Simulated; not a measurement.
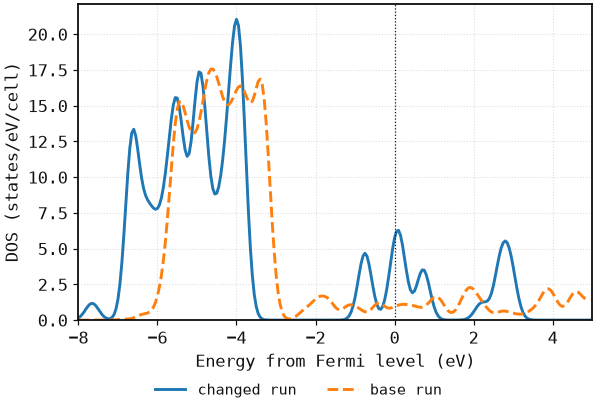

Densities of states of two runs on Ag, space group P6_3/mmc (No. 194), 4 atoms in the cell, each from its own Fermi level, built from the levels of each run's k mesh with Gaussians 0.4 eV wide, which blur the band edges.

Base run: DFT with r2SCAN, PAW plane waves, no spin polarisation, 7×7×2 k mesh, 500 eV cutoff.

The second run changes scf.lower_state_search from the default to full and kpoints.mp_grid.grid from [7, 7, 2] to [2, 2, 1].

**What do the changes do to the electronic structure?**

Both runs have no gap on their mesh. The coarser mesh has fewer levels, so its curve breaks up into taller, sparser peaks. The free energy rises by 1110 meV an atom. The changed setting is too loose to trust, so the base run is the one to use.

On the base run: The structure was built from a prototype or by substitution, so it need not be a known phase.

Run times: of two timed runs behind this (inputs of 4 atoms), the shorter took 2.5 s of wall time and the longer 6.1 s, on one thread (processor not recorded). The program was a development build.
